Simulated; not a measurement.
Single-point calculation, with input and output: ZrSe2

ZrSe2 (3 atoms in the cell), set up with DFT, pw91, plane waves, PAW.

The structure was built on a prototype by a generator. The geometry comes from this level: r2scan-rvv10.

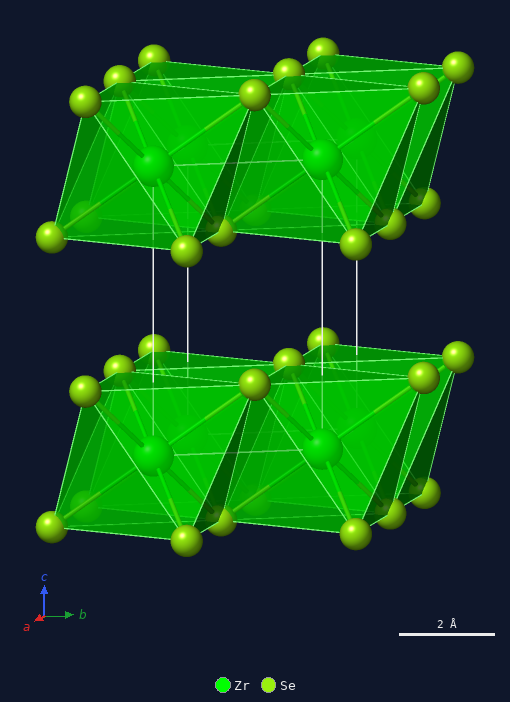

Figure 1. The structure (polyhedral view of the cell of the calculation, seen slightly off an axis; polyhedra are completed across the faces of the cell).

### The input
```yaml
crystal:
  lattice:
    - [3.7881123196, 0.0, 0.0]
    - [-1.8940561598, 3.2806015011, 0.0]
    - [0.0, 0.0, 6.1800627021]
  atoms:
    - { symbol: Zr, position: [0.0, 0.0, 0.0] }
    - { symbol: Se, position: [0.3333333333, 0.6666666667, 0.2538098226] }
    - { symbol: Se, position: [0.6666666667, 0.3333333333, 0.7461901774] }
kpoints:
  mp_grid: { grid: [6, 6, 4] }
hamiltonian:
  xc: pw91
scf:
  occupations: { method: fixed }
  n_extra_bands: 4
output:
  forces: true
  stress: true
  eigenvalues: true
```

Run on 4 CPU threads, shared host.

Command:
```bash
dft run input.yaml --threads 4 --pin off --max-ram 3686MiB --backend cpu --events-out ev --progress --plain --runs-dir out
```

### Output
```
Error: YAML parse error: error: line 13 column 7: hamiltonian.xc: unknown variant `pw91`, expected one of `lda`, `lda-pw`, `pw92`, `pbe`, `pbesol`, `rpbe`, `revpbe`, `blyp`, `pbe0`, `revpbe0`, `b3lyp`, `b3lyp5`, `hse06`, `wpbeh`, `hiss`, `lc_wpbe`, `cam_b3lyp`, `hf`, `r2scan`, `r2scanh`, `r2scan0`, `r2scan50`
  --> <input>:13:7
   |
11 |   mp_grid: { grid: [6, 6, 4] }
12 | hamiltonian:
13 |   xc: pw91
   |       ^ hamiltonian.xc: unknown variant `pw91`, expected one of `lda`, `lda-pw`, `pw92`, `pbe`, `pbesol`, `rpbe`, `revpbe`, `blyp`, `pbe0`, `revpbe0`, `b3lyp`, `b3lyp5`, `hse06`, `wpbeh`, `hiss`, `lc_wpbe`, `cam_b3lyp`, `hf`, `r2scan`, `r2scanh`, `r2scan0`, `r2scan50`
14 | scf:
15 |   occupations: { method: fixed }
   |
```

### What the run reported

| quantity | value |
| --- | --- |
| outcome | refused by the program |
| space group (tolerance 0.01 Å) | P-3m1 (164) |

Some settings of this run were drawn to be unusual or wrong. The program refused the input: “YAML parse error: error: line 13 column 7: hamiltonian.xc: unknown variant `pw91`, expected one of `lda`, `lda-pw`, `pw92`, `pbe`, `pbesol`, `rpbe`, `revpbe`, `blyp`, `pbe0`, `revpbe0`, `b3lyp`, `b3lyp5`, `hse06`, `wpbeh`, `hiss`, `lc_wpbe`, `cam_b3lyp`, `hf`, `r2scan`, `r2scanh`, `r2scan0`, `r2scan50` --> …”

The run behind this (3 atoms in its input) lasted 0.01 s of wall time on 4 threads (processor not recorded). The program was a development build.
